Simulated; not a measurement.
Ge15SbTe16

Input

```
crystal:
  lattice:
    - [8.4656320462, -4.8876349391, -3.6775305999]
    - [-8.4656320462, -4.8876349391, -3.6775305999]
    - [0.0, 9.7752698832, -3.6775305933]
  atoms:
    - { symbol: Sb, position: [0.2443045754, 0.7443045754, -0.0056954246] }
    - { symbol: Ge, position: [0.0046358244, 0.7563898841, 0.2587708107] }
    - { symbol: Ge, position: [0.7523636579, 0.7565583395, 0.5023636579] }
    - { symbol: Ge, position: [0.5087708107, 0.5046358244, 0.0063898841] }
    - { symbol: Ge, position: [0.5087708107, 0.7563898841, 0.7546358244] }
    - { symbol: Ge, position: [0.2563898841, 0.5046358244, 0.2587708107] }
    - { symbol: Ge, position: [0.007756596, 0.507756596, 0.5078734455] }
    - { symbol: Ge, position: [0.7523636579, 0.2523636579, 0.0065583395] }
    - { symbol: Ge, position: [0.7578734455, 0.507756596, 0.757756596] }
    - { symbol: Ge, position: [0.5065936382, 0.2552788298, 0.2565936382] }
    - { symbol: Ge, position: [0.2565583395, 0.2523636579, 0.5023636579] }
    - { symbol: Ge, position: [0.0046358244, 0.0087708107, 0.0063898841] }
    - { symbol: Ge, position: [0.007756596, 0.2578734455, 0.757756596] }
    - { symbol: Ge, position: [0.7552788298, 0.0065936382, 0.2565936382] }
    - { symbol: Ge, position: [0.5065936382, 0.0065936382, 0.5052788298] }
    - { symbol: Ge, position: [0.2563898841, 0.0087708107, 0.7546358244] }
    - { symbol: Te, position: [0.7231895347, 0.2231895347, 0.4731895347] }
    - { symbol: Te, position: [0.472760764, 0.2225734518, 0.7207131864] }
    - { symbol: Te, position: [0.2231676552, 0.2237922291, 0.9731676552] }
    - { symbol: Te, position: [0.9707131864, 0.972760764, 0.4725734518] }
    - { symbol: Te, position: [0.9707131864, 0.2225734518, 0.222760764] }
    - { symbol: Te, position: [0.7225734518, 0.972760764, 0.7207131864] }
    - { symbol: Te, position: [0.4783729065, 0.9783729065, 0.9698192123] }
    - { symbol: Te, position: [0.2231676552, 0.7231676552, 0.4737922291] }
    - { symbol: Te, position: [0.2198192123, 0.9783729065, 0.2283729065] }
    - { symbol: Te, position: [0.9753114441, 0.7243641956, 0.7253114441] }
    - { symbol: Te, position: [0.7237922291, 0.7231676552, 0.9731676552] }
    - { symbol: Te, position: [0.472760764, 0.4707131864, 0.4725734518] }
    - { symbol: Te, position: [0.4783729065, 0.7198192123, 0.2283729065] }
    - { symbol: Te, position: [0.2243641956, 0.4753114441, 0.7253114441] }
    - { symbol: Te, position: [0.9753114441, 0.4753114441, 0.9743641956] }
    - { symbol: Te, position: [0.7225734518, 0.4707131864, 0.222760764] }
basis:
  ecutwfc: 420
kpoints:
  mp_grid: { grid: [6, 6, 6] }
  band_path: { path: [[0.0, 0.0, 0.0], [0.05, 0.0, 0.0]], npoints: 1 }
hamiltonian:
  xc: pbe
  dispersion: d3bj
scf:
  occupations: { method: gaussian, width: 0.1 }
  n_extra_bands: 19
output:
  forces: true
  stress: true
  eigenvalues: true
  write_density: true
  write_potential: true
  elf: true
  volumetric_format: npy
```

Run with:

```sh
dft run input.yaml --threads 8 --pin off --max-ram 22528MiB --backend cpu --events-out ev --progress --plain --runs-dir out
```

Space group R3m; a generated structure, not necessarily the stable one; computed without spin polarisation.

These are results of DFT PBE+D3(BJ), scalar-relativistic, plane waves, PAW, not measurements.

**What can the converged electron localisation function tell about the bonding?**

Ge–Te (2.84 Å): the ELF peaks at about 0.70 in the valence shell of Te, 1.3 Å from its nucleus, and is about 0.65 at the midpoint.
Sb–Te (3.01 Å): the ELF peaks at about 0.65 in the valence shell of Te, 1.3 Å from its nucleus, and is about 0.60 at the midpoint.
Ge–Te (2.92 Å): the ELF peaks at about 0.65 in the valence shell of Te, 1.3 Å from its nucleus, and is about 0.60 at the midpoint.
Ge–Te (3.16 Å): the ELF is about 0.40 at the midpoint.

**Does the calculation give a band gap?**

It has no gap at the Fermi level at this level of theory.

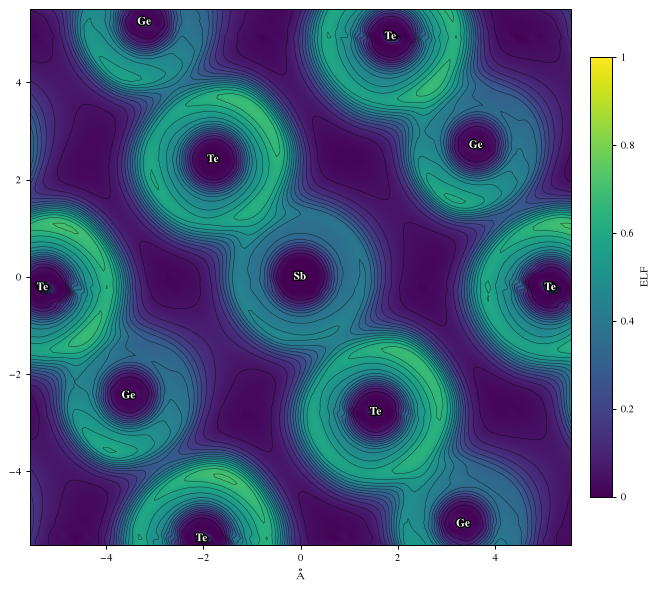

Computed electron localisation function on the (011̄) plane of the calculation cell. 

Core electrons are frozen (PAW), and the valence fields are smoothed inside the atomic spheres.

Time and hardware: the run behind this (32 atoms in its input) took 84 s on 8 threads of AMD EPYC 9R45 (Zen 5), with a peak memory of 11 GiB. The host was shared, and the program was a development build.
